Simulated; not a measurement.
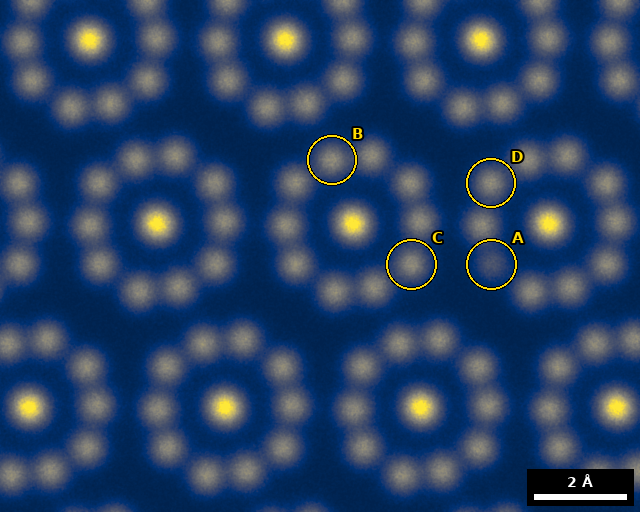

Dark-field STEM-like image of B (R-3m, No. 166) along [211]. Simulation: incoherent imaging, intensity Z^1.6 per atom, probe width 0.58 Å, thin sample. The probe carries 15 % of its weight in a tail 2.5 times as wide. Shot noise was added.

The sample is 2 repeats (10.1 Å) thick. One point defect was put into the perfect crystal, without relaxing the atoms around it. Brightness is counted from the darkest point of the image. Host structure: the geometry relaxed at fixed volume with the program, DFT PBE, spin-orbit coupling, plane waves, PAW.

Which ringed column holds the defect, and does it scatter more or less than its equals?

A; it scatters less. The column holds 2 atoms (B) through the sample, and one B atom is missing, so its peak drops to about 50 % of that of its equals.

Time and hardware: the PBE fixed-volume relaxation with spin-orbit coupling behind this (12 atoms in its input) took 43 s of wall time on 8 threads (processor not recorded). The program was a development build.
